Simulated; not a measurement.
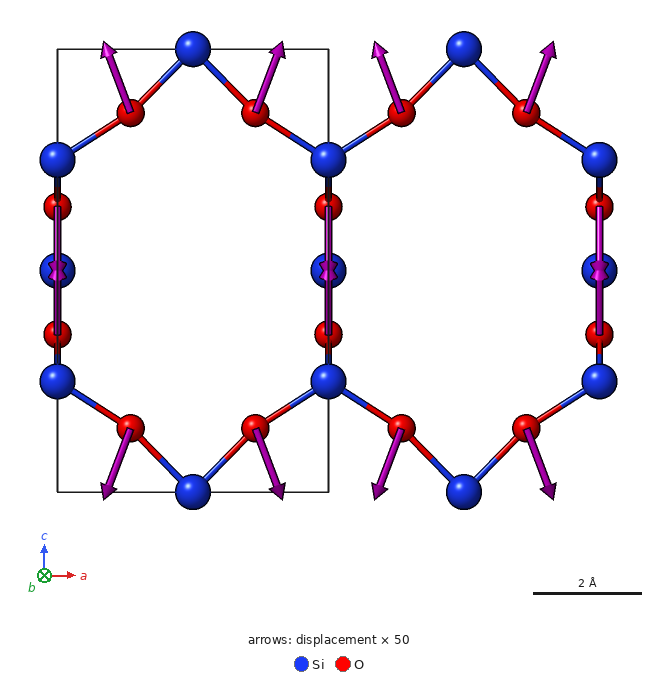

A relaxation of a crystal of SiO2 (a generated structure, set up in P4_2/mmc) (cell charge +1). The starting structure is drawn; purple arrows show the displacements (the part carried along by the change of the cell is left out), magnified 50 times.

Style: ball-and-stick. Shown: the cell of the calculation, repeated 2 × 1 × 1 with one cell outlined, along the b axis.

Level of theory: DFT PBE, scalar-relativistic, plane waves, PAW; settings changed.

Input file:
```yaml
crystal:
  lattice:
    - [5.0493330074, 0.0, 0.0]
    - [0.0, 5.0493330074, 0.0]
    - [0.0, 0.0, 8.2528561513]
  atoms:
    - { symbol: Si, position: [0.5, 0.0, 0.0] }
    - { symbol: Si, position: [0.0, 0.5, 0.5] }
    - { symbol: Si, position: [0.0, 0.0, 0.25] }
    - { symbol: Si, position: [0.0, 0.0, 0.75] }
    - { symbol: O, position: [0.269906822, 0.0, 0.1440864583] }
    - { symbol: O, position: [0.730093178, 0.0, 0.1440864583] }
    - { symbol: O, position: [0.269906822, 0.0, 0.8559135417] }
    - { symbol: O, position: [0.730093178, 0.0, 0.8559135417] }
    - { symbol: O, position: [0.0, 0.269906822, 0.3559135417] }
    - { symbol: O, position: [0.0, 0.730093178, 0.3559135417] }
    - { symbol: O, position: [0.0, 0.269906822, 0.6440864583] }
    - { symbol: O, position: [0.0, 0.730093178, 0.6440864583] }
basis:
  ecutwfc: 420
kpoints:
  mp_grid: { grid: [6, 6, 4] }
hamiltonian:
  xc: pbe
scf:
  occupations: { method: gaussian, width: 0.02 }
output:
  forces: true
  eigenvalues: true
  stress: true
relax:
  adjacent_minimum: "off"
  f_tol: 0.01
  max_steps: 80
  cell: { stress_tol: 0.05 }
total_charge: 1
```

Command:
```bash
dft run input.yaml --threads 1 --pin off --max-ram 2560MiB --backend cpu --events-out ev --progress --plain --runs-dir out
```

### Atoms of which element are displaced furthest, and by how much?

Oxygen: up to 0.029 Å, against 0.000 Å for silicon.

### Describe the change and its energy.

The largest moves relative to the cell, 0.029 Å, are those of 8 atoms (O5, O6, O7, O8 and others). O7 goes along [−1 0 2]. Si stays in place. The drawn cell changes as follows: a = b 5.049 → 5.008 Å (−0.8 %), c 8.253 → 8.396 Å (+1.7 %); the volume changes by +0.1 %. Among the contacts that change: Si3–O10 1.619 → 1.624 Å, Si1–O5 1.662 → 1.658 Å. Among the angles between lasting bonds that change: O5–Si3–O6 114.7° → 111.3°. The space group stays P4_2/mmc (No. 131). After 5 accepted moves (7 points after the start) the energy has fallen by 3.0 meV per atom. The largest force component goes from 0.38 to under 0.0001 eV/Å. The pressure goes from 0.42 to 0.00 GPa. The SCF was repeated twice at an unchanged geometry on a basis and grid sized afresh for the cell, which shifted the energy by 0.1 meV per atom at most. Cost: 2.4 min on 1 thread of Intel(R) Xeon(R) Platinum 8259CL CPU @ 2.50GHz (Skylake/Cascade Lake) (shared host), peak memory 0.6 GiB.

Limits of the set-up: an odd number of electrons was run without spin polarisation, which fails if the electron would localise; the cell is charged, on a uniform background, and energies carry no finite-size correction.
